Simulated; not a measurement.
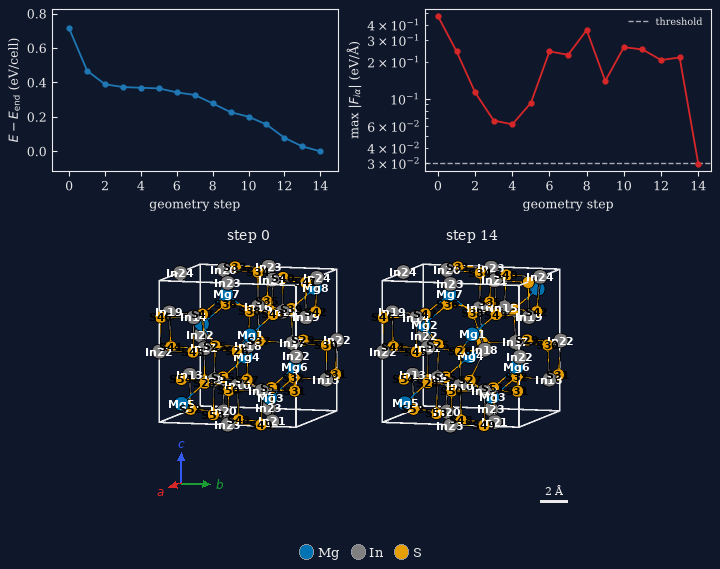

First and last geometry of a relaxation of a defect cell of composition Mg₈In₁₆S₃₁, with the history of the run. Style: ball-and-stick. Shown: the cell of the calculation (origin shifted), slightly off an axis.

Theory: DFT, PBEsol, PAW, plane waves. (plane-wave cutoff 420 eV; k-point mesh 1 × 1 × 1; mesh shifted by (0.25, 0.25, 0.25); no spin polarisation; atoms relaxed in a fixed cell; force threshold 0.03 eV/Å; at most 80 steps)

**Read the history and describe the run.**

It converged. After 14 geometry steps the energy has fallen by 0.714 eV per cell of the calculation. The largest force component goes from 0.47 to 0.03 eV/Å. The largest move is that of In18, 1.18 Å roughly along [1 3 −1]. Largest moves by element: In 1.18 Å, S 0.19 Å, Mg 0.12 Å. The lattice vectors keep their values. Near-neighbour distances that change, for instance: In18–S25 2.576 → 3.728 Å, In18–S38 2.608 → 2.891 Å, In18–S37 2.658 → 2.896 Å, In11–S45 2.572 → 2.705 Å. Bonds break, among them: In18–S25 (2.58 → 3.73 Å). Bond angles that change, for instance: S26–In18–S37 178.9° → 132.7°, S27–In18–S38 177.5° → 132.4°, In11–S26–In18 93.7° → 114.8°.

```
step  E − E(0), meV/atom  largest force component, eV/Å
   0                0.00                         0.4694
   1               -4.46                         0.2429
   2               -5.90                         0.1125
   3               -6.19                         0.0665
   4               -6.27                         0.0619
   5               -6.34                         0.0925
   6               -6.76                         0.2427
   7               -7.03                         0.2274
   8               -7.92                         0.3614
   9               -8.85                         0.1395
  10               -9.33                         0.2623
  11              -10.15                         0.2517
  12              -11.56                         0.2064
  13              -12.47                         0.2164
  14              -12.99                         0.0297
```

Cost: the PBEsol relaxation behind this (55 atoms in its input) took 12 s on one NVIDIA GB200 GPU, with 8 threads of Arm Neoverse V2. The command was `dft run in.yaml --threads 8 --pin off --max-ram 118750MiB --runs-dir r --events-out ev --progress --plain --backend cuda --devices 0, --max-vram 170GiB`. The host was shared, and the program was a development build.
